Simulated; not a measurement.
System: Sc.

```
CELL_PARAMETERS angstrom
4.43318 0.00000 0.00000
0.00000 4.43318 0.00000
0.00000 0.00000 4.43318
ATOMIC_POSITIONS crystal
Sc 0.00000 0.00000 0.00000
Sc 0.50000 0.50000 0.00000
Sc 0.50000 0.00000 0.50000
Sc 0.00000 0.50000 0.50000
```

Space group Fm-3m; set up as Sc, fcc; a generated structure, not necessarily the stable one; changed on purpose from its base cell (volume × 0.88); computed pressure about 8 GPa in this cell; computed without spin polarisation.

Computed with DFT, PBE, plane waves (420 eV) with PAW, scalar-relativistic.

> Predict the valence pseudo-density and electron localisation function between the atoms.

Sc–Sc (3.13 Å): ρ at the midpoint is about 0.13 e/Å³; the ELF is about 0.20 at the midpoint (no localised pair shows between them).
The ELF has a maximum of about 0.80 in the space between the atoms, 2.2 Å from six Sc atoms, on no atom or two-centre bond.

> Does the calculation make it a metal, or give it a gap?

It has no gap at the Fermi level at this level of theory.

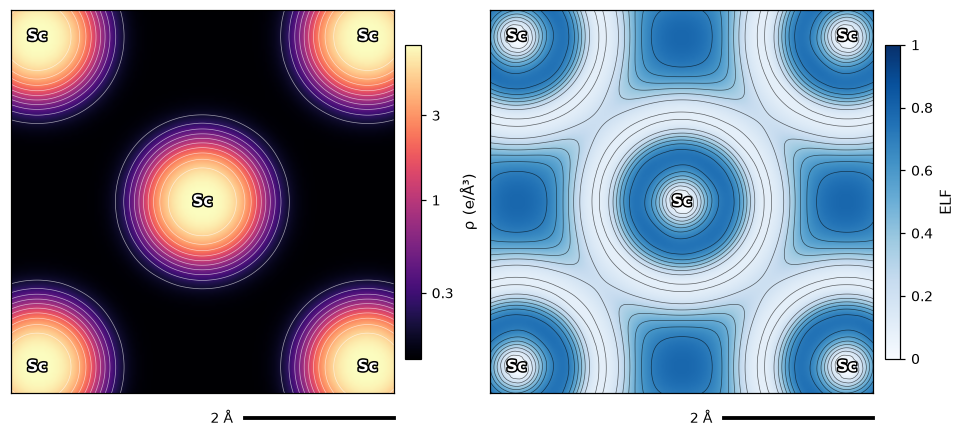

Computed valence pseudo-density and electron localisation function on the (010) plane of the conventional cell, in this order. 

Run time: the PBE equation of state behind this took 2.9 s of wall time on one thread of Intel Xeon Platinum 8259CL (Skylake/Cascade Lake). Command: `dft run input.yaml --threads 1 --pin off --max-ram 3584MiB --backend cpu --events-out ev --progress --plain --runs-dir out`. The host was shared, and the program was a development build.
